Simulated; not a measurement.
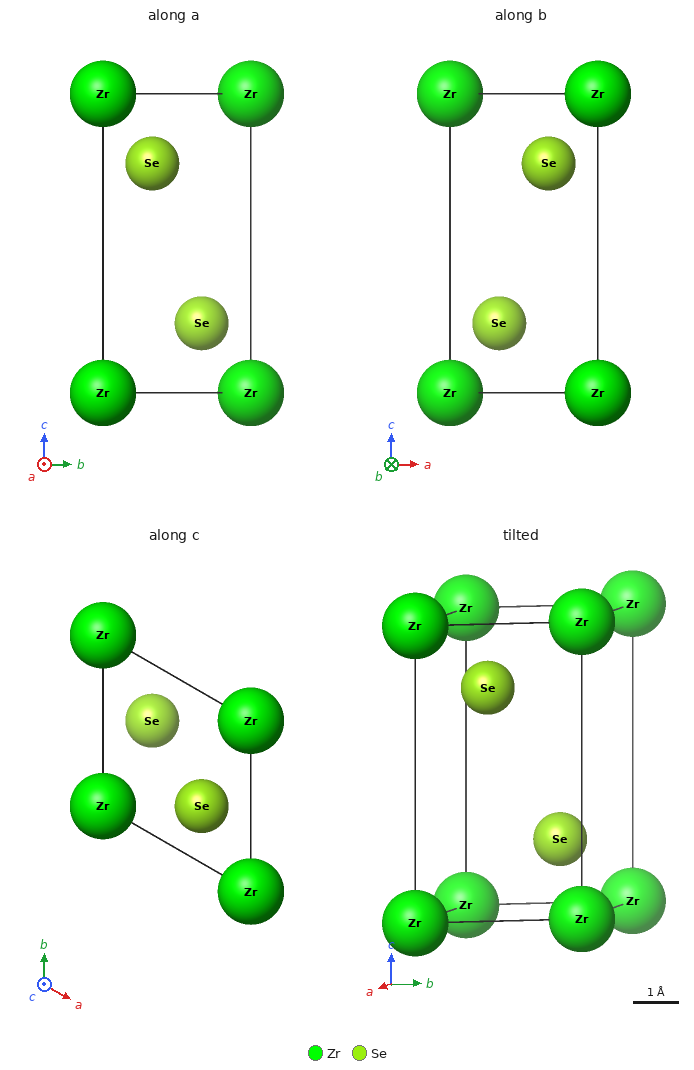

The figure gives a spheres-only picture of the atoms, viewed along the a axis, along the b axis, along the c axis and slightly off an axis. Lines trace the edges of the conventional unit cell.

Lattice parameters: a = 3.8226 Å, b = 3.8226 Å, c = 6.6930 Å, α = 90.000°, β = 90.000°, γ = 120.000°.

Q: Record the structure as a CIF with its space group and independent sites, with free fractional coordinates to two decimals.

A:
```cif
data_structure
_symmetry_space_group_name_H-M 'P -3 m 1'
_symmetry_Int_Tables_number 164
_cell_length_a 3.8226
_cell_length_b 3.8226
_cell_length_c 6.6930
_cell_angle_alpha 90.000
_cell_angle_beta 90.000
_cell_angle_gamma 120.000
_cell_volume 84.70
loop_
_atom_site_label
_atom_site_type_symbol
_atom_site_symmetry_multiplicity
_atom_site_Wyckoff_symbol
_atom_site_fract_x
_atom_site_fract_y
_atom_site_fract_z
_atom_site_occupancy
Zr1 Zr 1 a 0.00 0.00 0.00 1
Se1 Se 2 d 0.3333 0.6667 0.23 1
```

Its origin is a structure type known for this compound. It was relaxed at fixed volume with DFT r2SCAN, scalar-relativistic, plane waves, PAW.

The r2SCAN fixed-volume relaxation behind this (3 atoms in its input) needed 7.9 s (wall time) on 4 threads of AMD EPYC 9R45 (Zen 5), with a peak memory of 0.77 GiB. The command was `dft run input.yaml --threads 4 --pin off --max-ram 7168MiB --backend cpu --events-out ev --progress --plain --runs-dir out`. The host was shared, and the program was a development build.
